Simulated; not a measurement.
```cif
data_structure
_symmetry_space_group_name_H-M 'P 1'
_symmetry_Int_Tables_number 1
_cell_length_a 9.1875
_cell_length_b 8.5587
_cell_length_c 9.2078
_cell_angle_alpha 93.917
_cell_angle_beta 94.566
_cell_angle_gamma 89.788
_cell_volume 720.05
loop_
_atom_site_label
_atom_site_type_symbol
_atom_site_fract_x
_atom_site_fract_y
_atom_site_fract_z
_atom_site_occupancy
Na1 Na 0.93285 0.43349 0.26223 1
Na2 Na 0.35740 0.85803 0.69499 1
Na3 Na 0.76653 0.70052 0.33599 1
Na4 Na 0.38392 0.43015 0.12631 1
Na5 Na 0.21119 0.83244 0.32723 1
Na6 Na 0.02138 0.21462 0.55699 1
Na7 Na 0.61220 0.08763 0.03971 1
Na8 Na 0.80014 0.89230 0.72614 1
Na9 Na 0.61021 0.47240 0.80301 1
Na10 Na 0.04569 0.59674 0.84568 1
Na11 Na 0.63138 0.32672 0.53773 1
Na12 Na 0.03680 0.15501 0.99420 1
Cl1 Cl 0.83882 0.18586 0.79902 1
Cl2 Cl 0.35767 0.56834 0.87537 1
Cl3 Cl 0.25268 0.40731 0.52878 1
Cl4 Cl 0.81977 0.52670 0.56976 1
Cl5 Cl 0.74940 0.66279 0.98823 1
Cl6 Cl 0.48055 0.21026 0.77784 1
Cl7 Cl 0.12781 0.64176 0.14499 1
Cl8 Cl 0.09954 0.87050 0.72709 1
Cl9 Cl 0.54007 0.86300 0.49977 1
Cl10 Cl 0.32423 0.12284 0.13770 1
Cl11 Cl 0.63186 0.36358 0.22076 1
Cl12 Cl 0.93284 0.02069 0.30145 1
```

Not relaxed (largest force 1.7 eV/Å).

Level of theory: DFT PBE, scalar-relativistic, plane waves, PAW.

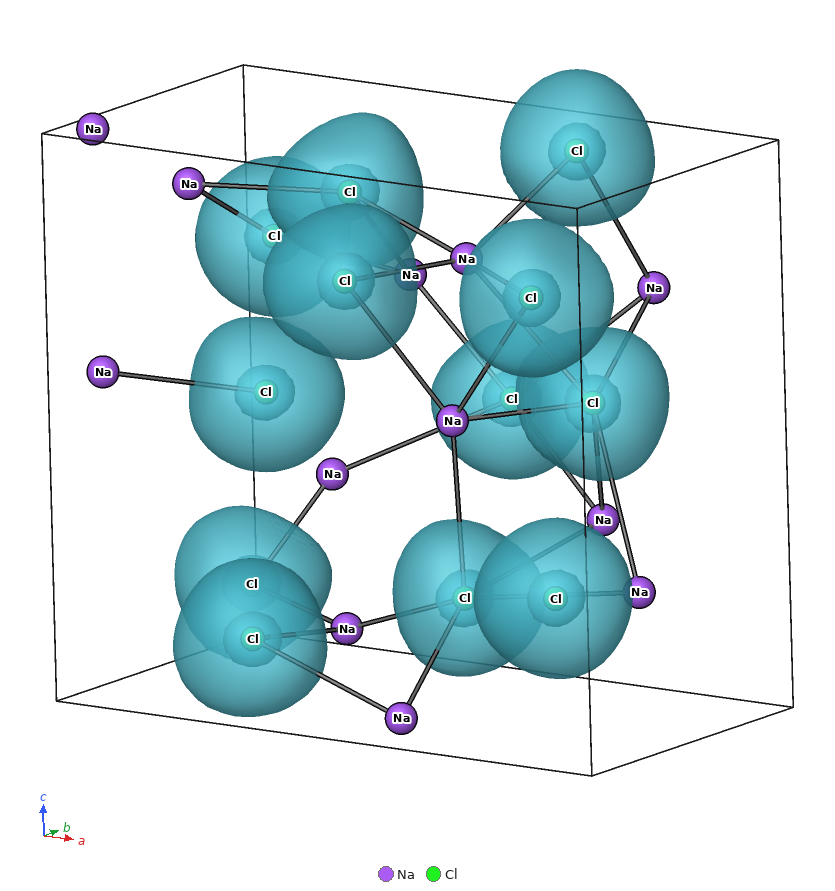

NaCl (amorphous cell). Isosurface of the electron localisation function at 0.75 (cyan), seen slightly off an axis. Core shells and regions of very low density are left out. Sticks mark near contacts.

Where are the electrons localised?

Answer. The surface consists of twelve regions wrapped around Cl (the valence shell of each), counted in one cell of 24 atoms. Regions shared between cells count once. Along the contacts the grid gives the following. Na–Cl (2.34 Å): the ELF peaks at about 0.90 in the valence shell of Cl, 0.8 Å from its nucleus, and falls to about 0.05 next to Na; an ionic contact with no shared pair. Na–Cl (2.41 Å): the ELF peaks at about 0.85 in the valence shell of Cl, 0.9 Å from its nucleus, and falls to about 0 next to Na; a largely ionic contact.

Metal or insulator at this level of theory?

Answer. It is gapped, with a Kohn–Sham gap of 2.3 eV at the computed k-points (the band edges may lie off the mesh, which would make the gap smaller).

Cost: the PBE single point behind this (24 atoms in its input) needed 54 s on 2 threads of Arm Neoverse V1, with a peak memory of 1.3 GiB. The command was `dft run input.yaml --threads 2 --pin off --max-ram 5120MiB --backend cpu --events-out ev --progress --plain --runs-dir out`. The host was shared with other jobs. The program was a development build.
